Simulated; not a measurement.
Sb₇Mo₃

```
Mo Sb
1.0
     9.48146    0.00000    0.00000
     0.00000    9.48146    0.00000
     0.00000    0.00000    9.48144
Mo Sb
12 28
Direct
  0.34233 0.00000 0.00000
  0.84233 0.50000 0.50000
  0.65767 0.00000 0.00000
  0.15767 0.50000 0.50000
  0.00000 0.34233 0.00000
  0.50000 0.84233 0.50000
  0.00000 0.65767 0.00000
  0.50000 0.15767 0.50000
  0.00000 0.00000 0.34234
  0.50000 0.50000 0.84234
  0.00000 0.00000 0.65766
  0.50000 0.50000 0.15766
  0.00000 0.50000 0.25000
  0.50000 0.00000 0.75000
  0.50000 0.00000 0.25000
  0.00000 0.50000 0.75000
  0.25000 0.50000 0.00000
  0.75000 0.00000 0.50000
  0.25000 0.00000 0.50000
  0.75000 0.50000 0.00000
  0.50000 0.25000 0.00000
  0.00000 0.75000 0.50000
  0.00000 0.25000 0.50000
  0.50000 0.75000 0.00000
  0.16110 0.16110 0.16110
  0.66110 0.66110 0.66110
  0.33890 0.33890 0.33890
  0.83890 0.83890 0.83890
  0.83890 0.16110 0.16110
  0.33890 0.66110 0.66110
  0.66110 0.33890 0.33890
  0.16110 0.83890 0.83890
  0.33890 0.33890 0.66110
  0.83890 0.83890 0.16110
  0.16110 0.16110 0.83890
  0.66110 0.66110 0.33890
  0.16110 0.83890 0.16110
  0.66110 0.33890 0.66110
  0.33890 0.66110 0.33890
  0.83890 0.16110 0.83890
```

Space group Im-3m; computed without spin polarisation.

Theory: DFT LDA, scalar-relativistic, plane waves, PAW.

What can the converged valence pseudo-density and electron localisation function tell about the bonding?

Sb–Mo (2.76 Å): the density is about 0.41 e/Å³ at the midpoint; the ELF reaches about 0.60 near the midpoint.
Sb–Sb (2.92 Å): ρ is about 0.32 e/Å³ halfway; the ELF reaches about 0.55 near the midpoint.
Sb–Sb (3.05 Å): the density is about 0.25 e/Å³ at the midpoint; the ELF is about 0.35 at the midpoint.

Does the calculation make it a metal, or give it a gap?

It has no gap at the Fermi level in this calculation.

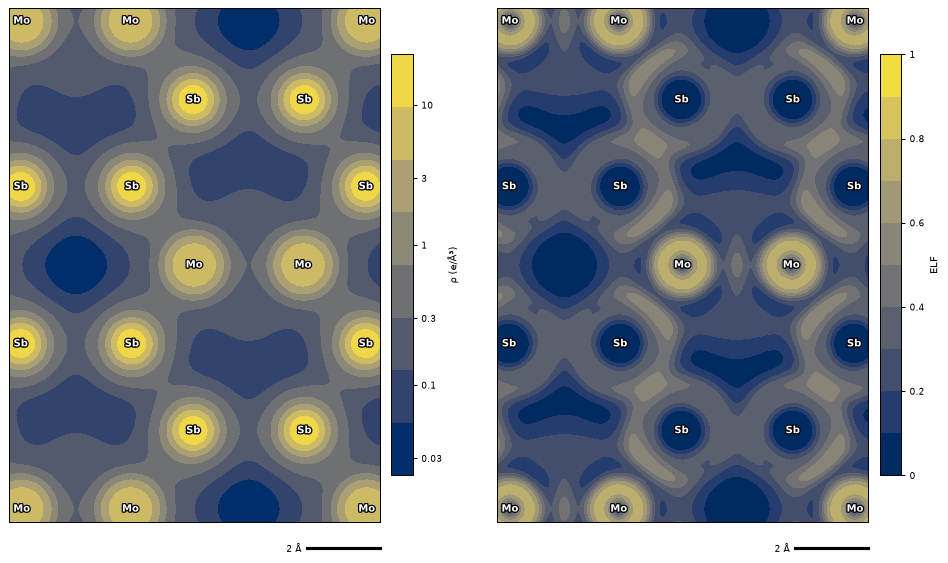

Computed valence pseudo-density and electron localisation function on the (011̄) plane of the conventional cell, in this order. 

In a PAW calculation such maps are meaningful between the atoms, not at the nuclei.

Run time: the LDA cell relaxation behind this (20 atoms in its input) took 3.1 min of wall time on 8 threads of Arm Neoverse V1, with a peak memory of 4 GiB. Launch command: `dft run input.yaml --threads 8 --pin off --max-ram 22528MiB --backend cpu --events-out ev --progress --plain --runs-dir out`. The host was shared, and the program was a development build.
